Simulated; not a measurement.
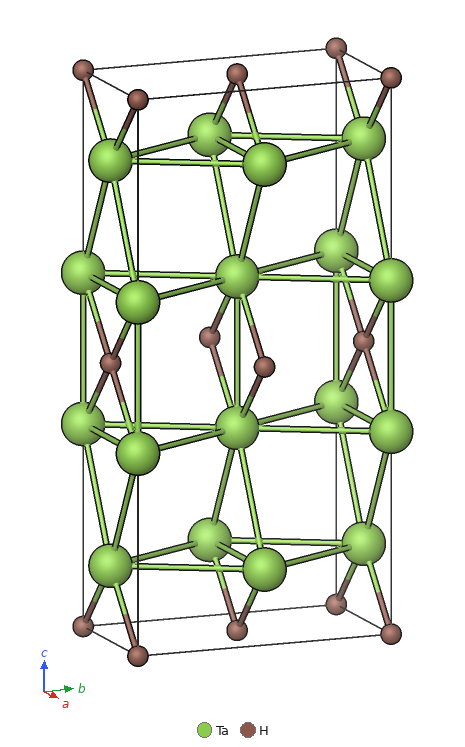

We look at a ball-and-stick model of the crystal slightly off an axis. The parallelepiped is the conventional unit cell. Cell: a = 2.84 Å, b = 5.26 Å, c = 10.98 Å, α = 90.00°, β = 90.00°, γ = 90.00°.

Its origin is a structure type filled with these elements by a generator (whether the compound takes this form wasn't checked). Earlier steps of the study may have refined or changed the cell and positions. An electronic-structure calculation with the program was run on it.

Q: What is this?

A: The structure is one of Ta2H. Its lattice is face-centred orthorhombic, its space group Fmmm (No. 69). It has 12 atoms to the cell (8 Ta, 4 H). Every Ta atom has nine Ta and two H (about 2.8 to 3.0 Å to Ta, 2.1 Å to H) as neighbours. The coordination shell of H holds four Ta in a square planar arrangement at about 2.1 Å. Some metal-metal contacts may not be counted. The bonds build a three-dimensional framework.

The calculation: DFT PBE, scalar-relativistic, plane waves, PAW, with plane waves up to 420 eV, k-points about 0.14 Å⁻¹ apart, Gaussian smearing of 0.1 eV, no spin polarisation.

Q: Classify it as metallic or gapped, with the value.

A: No gap: in this calculation bands cross the Fermi level.

Q: How charged are the atoms, by the Bader scheme?

A: Ta +0.28 e; H -0.56 e.

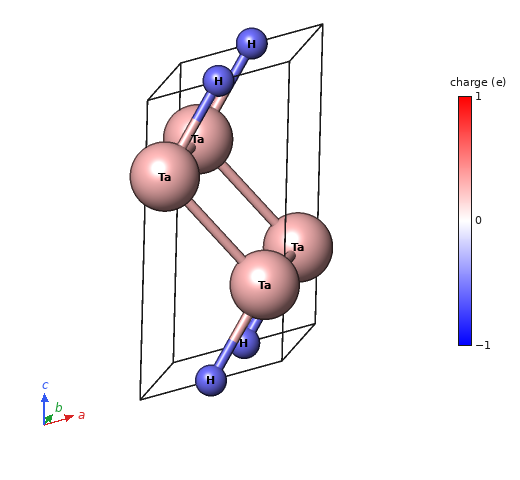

The atoms coloured by those charges. The run's cell of 3 atoms is drawn in a reduced setting, so axes and origin can differ from the first picture.

Q: Does this geometry sit at a stationary point of the energy?

A: Yes. All forces vanish to within 0.01 eV/Å. The pressure is 0.0 GPa, close to zero.

The PBE single point behind this (3 atoms in its input) took 67 s (wall time) on one thread of Intel Xeon 6975P-C (Granite Rapids), with a peak memory of 1.1 GiB. Command: `dft run input.yaml --threads 1 --pin off --max-ram 2560MiB --backend cpu --events-out ev --progress --plain --runs-dir out`. The host was shared with other jobs. The program was a development build.
